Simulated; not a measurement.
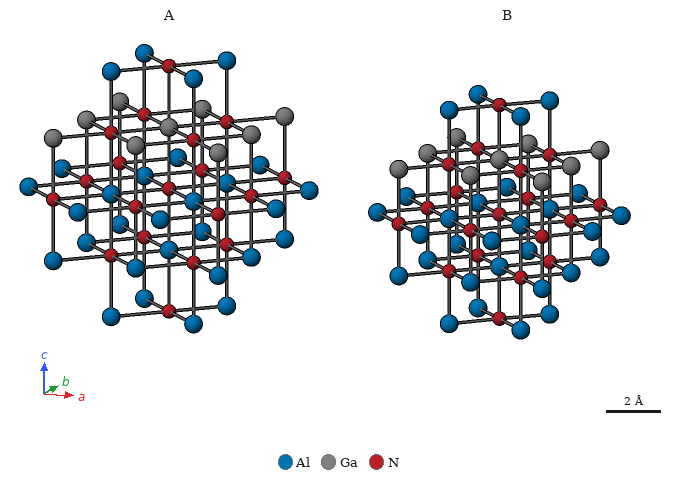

Two geometries of a crystal of Al₃GaN₄ (a generated structure, set up in P4/mmm) (coarse preliminary run), drawn at one scale. One is the start of a relaxation, the other its converged end. A ball-and-stick model of the atoms within 5.8 Å of the atom that moves most (axes of the cell of the calculation), seen slightly off an axis.

All numbers below come from DFT PBE, scalar-relativistic, plane waves, PAW. Settings: plane-wave cutoff 420 eV; k-point mesh 6 × 6 × 2; occupations gaussian; smearing width 0.1 eV; no spin polarisation; cell and atoms relaxed; force threshold 0.04 eV/Å; at most 70 steps.

**Which one is relaxed?**

Structure B is the relaxed one. The energy falls by 850 meV per atom in 7 accepted moves (9 points after the start). The largest force component goes from 0.42 to 0.0077 eV/Å. The pressure goes from −40.39 to −0.03 GPa. The SCF was repeated twice at an unchanged geometry on a basis and grid sized afresh for the cell, which shifted the energy by 2.7 meV per atom at most. The largest moves relative to the cell, 0.051 Å, are those of N atoms. By element the largest moves are N 0.051 Å, Al 0.035 Å. Ga stays in place. Cell: a = b 3.352 → 2.915 Å (−13.1 %), c 9.482 → 8.259 Å (−12.9 %). Volume −34.2 %. Some distances before and after: Al–N 2.370 → 2.014 Å, Ga–N 2.370 → 2.061 Å, Al–N 2.370 → 2.061 Å, Al–N 2.370 → 2.100 Å. The space group stays P4/mmm (No. 123). The run took 37 s on 1 thread of Intel(R) Xeon(R) Processor @ 2.70GHz, on a shared host, peak memory 0.42 GiB.
